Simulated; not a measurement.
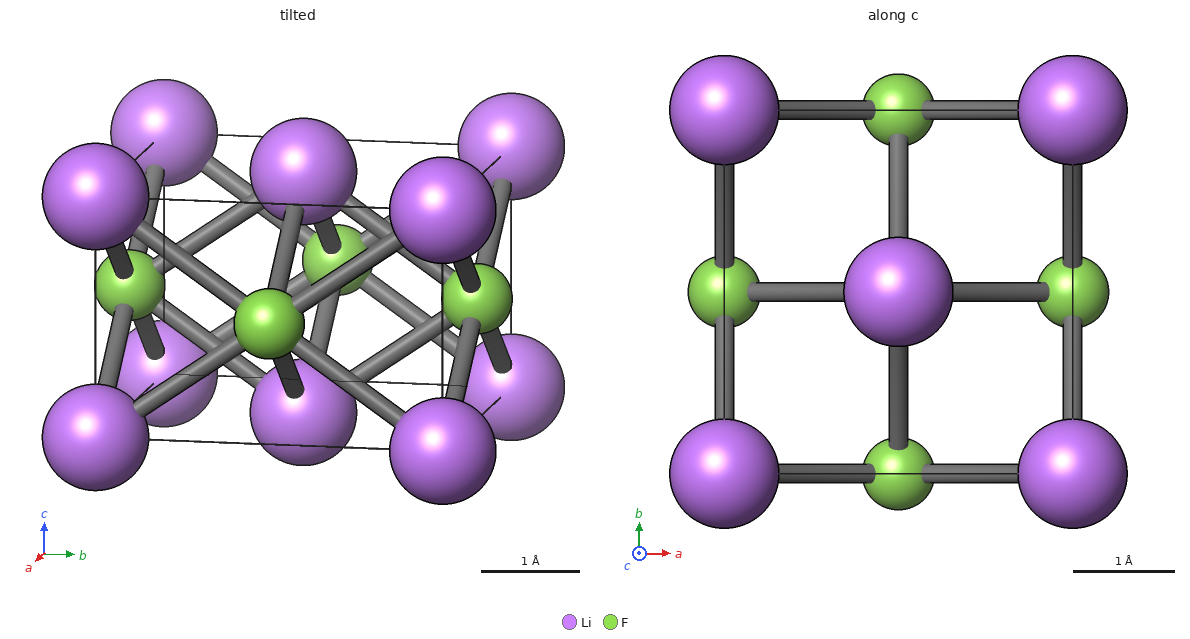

We look at a ball-and-stick model of the crystal slightly off an axis and along the c axis. The conventional unit cell is outlined; an atom on or near a face, edge or corner is repeated at each equivalent position.

LiF, space group Cmmm (No. 65), a = 3.482 Å, b = 3.635 Å, c = 2.516 Å, α = 90.00°, β = 90.00°, γ = 90.00°. Origin of the cell: a structure type filled with these elements by a generator (whether the compound takes this form wasn't checked). The cell was then strained or its atoms displaced on purpose. The program was used for an electronic-structure calculation on it.

This one geometry was computed with an electronic-structure code (DFT, plane waves, PAW) at three levels of theory: PBE, r2SCAN and HSE06. It was relaxed with r2SCAN and then strained.

Q: Which level gives the highest pressure at this volume, and what does that say about its equilibrium volume?

A: Highest: PBE (4.0 GPa), which points to the largest equilibrium volume. Lowest, with the smallest volume: r2SCAN (0.1 GPa). Levels within 0.5 GPa of each other can't be told apart.

Q: How does the band gap change with the level of theory?

A: PBE: a gap of 7.95 eV, indirect; r2SCAN: a gap of 8.92 eV, indirect; HSE06: a gap of 10.18 eV, indirect.

Q: Collect the results in a table.

A:
| level | cutoff (eV) | k-mesh of the run's cell | gap (eV) | pressure (GPa) |
| --- | --- | --- | --- | --- |
| PBE | 420 | 10×10×10 | 7.95 | 4.0 |
| r2SCAN | 500 | 10×10×10 | 8.92 | 0.1 |
| HSE06 | 420 | 8×8×8 | 10.18 | 0.9 |

Gaps are taken on the k-mesh, the band path or extra points of each run.

Wall-clock times with 2 atoms in the input: PBE single point, 1.4 s; r2SCAN single point, 2.6 s; HSE06 single point, 26 s. They ran on 4 threads of Arm Neoverse N1. Launch command: `dft run input.yaml --threads 4 --pin off --max-ram 3686MiB --backend cpu --events-out ev --progress --plain --runs-dir out`. This isn't a like-for-like benchmark. The hosts were shared, and the program was a development build.
